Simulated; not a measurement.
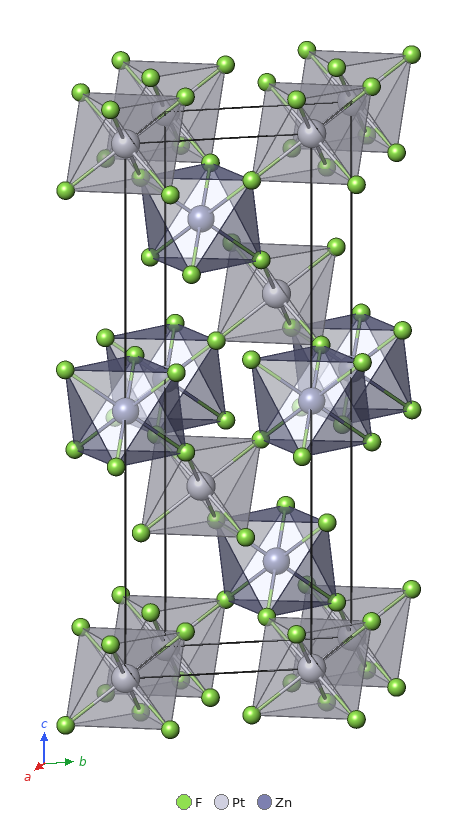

View slightly off an axis, drawn as a polyhedral model. The wireframe shows the conventional unit cell. Some atoms of the next cells are drawn as well. Cell: a = 4.98 Å, b = 4.98 Å, c = 13.77 Å, α = 90.00°, β = 90.00°, γ = 120.00°.

Source of the structure: a generated cell, made by putting these elements into a known structure type (the compound may or may not exist in this form). Relaxation method: DFT, PAW plane waves, r2SCAN.

### Caption:

The material is ZnPtF6. The symmetry is that of R-3 (No. 148), on a rhombohedral (trigonal R) lattice. Content of the cell: 3 Zn, 3 Pt, 18 F (Z = 3). The polyhedra are PtF6 octahedra and ZnF6 octahedra; they share corners. F sits among one Pt and one Zn in a bent arrangement (about 1.9 Å to Pt, 2.0 Å to Zn). The coordination shell of Pt holds six F in an octahedral arrangement at about 1.9 Å. Each Zn has six F in an octahedral arrangement at about 2.0 Å. The bonds build a three-dimensional framework.

Run with DFT, PAW plane waves, r2SCAN and these settings: plane-wave cutoff 500 eV, k-points about 0.31 Å⁻¹ apart, Fermi-Dirac smearing of 0.018 eV, no spin polarisation.

### Classify it as metallic or gapped, with the value.

A semiconductor at this level, with a gap of 2.77 eV on the k-mesh.

### What net charge does each kind of atom have (Bader)?

Zn +1.58 e; Pt +2.07 e; F -0.61 e.

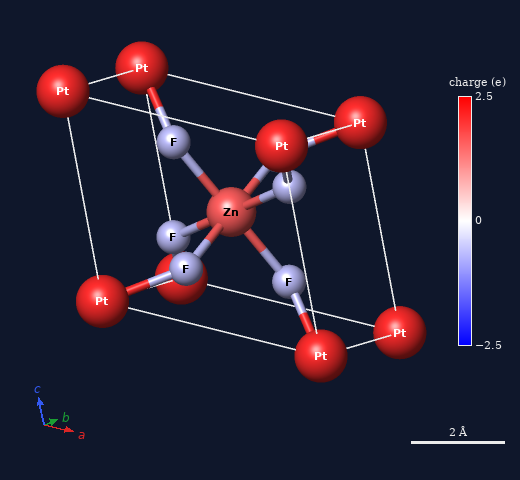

The atoms coloured by those charges. The run's cell of 8 atoms is drawn, so axes and origin can differ from the first picture.

### Is this the optimised geometry for these settings?

Yes. All forces vanish to within 0.01 eV/Å. The pressure is 0.0 GPa, close to zero.

Run time: the run behind this (8 atoms in its input) took 98 s (wall time) on 2 threads of Arm Neoverse V1. Launch command: `dft run input.yaml --threads 2 --pin off --max-ram 3584MiB --backend cpu --events-out ev --progress --plain --runs-dir out`. The host was shared, so the time is rough. The program was a development build.
